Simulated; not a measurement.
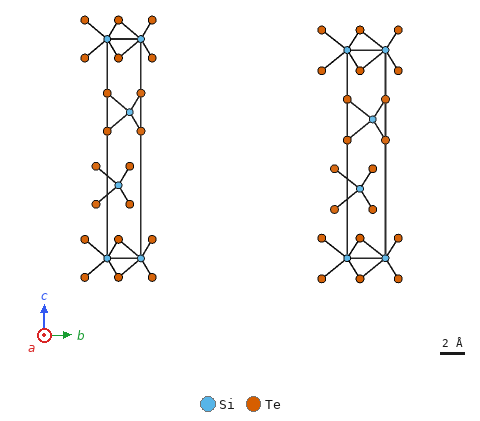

Two geometries of crystalline SiTe2 (built on the 3R (MoS2) bulk type), drawn at one scale. One is the start of a relaxation, the other its converged end. The picture is a ball-and-stick view of the conventional cell (3 times the calculation's cell), seen along the a axis. Lengths and directions refer to the drawn axes.

Method: DFT, PBE-D3(BJ), plane waves, PAW. Settings: plane-wave cutoff 420 eV; k-point mesh 8 × 8 × 8; occupations fermi dirac; smearing width 0.02 eV; no spin polarisation; cell and atoms relaxed; force threshold 0.005 eV/Å.

Which of the two is the end point?

The right one is the relaxed one. The energy falls by 421 meV per atom in 11 accepted moves (13 points after the start). Largest force component: 3 eV/Å at the start, 0.0038 eV/Å at the end. Pressure: 25.11 GPa at the start and 0.02 GPa at the end. At 2 points the geometry stayed and the basis and grid were re-selected for the new cell (energy shift of 3.3 meV per atom at most each time). The atom that moves furthest relative to the cell is a Te atom (0.21 Å along −c). By element the largest moves are Te 0.21 Å, Si 0.02 Å. The drawn cell changes as follows: a = b 3.359 → 3.812 Å (+13.5 %), c 18.939 → 17.971 Å (−5.1 %); the volume changes by +22.2 %. Near-neighbour distances that change, for instance: Te–Te 3.359 → 3.812 Å, Si–Te 2.540 → 2.835 Å, Si–Te 2.540 → 2.799 Å. Among the angles between lasting bonds that change: Te–Si–Te 80.4° → 77.2°, Si–Te–Si 82.8° → 85.8°, Te–Si–Te 82.8° → 85.8°. The space group stays R3m (No. 160). Cost: 57 s on 2 threads of Arm Neoverse V1, with other jobs on the host, peak memory 0.44 GiB.
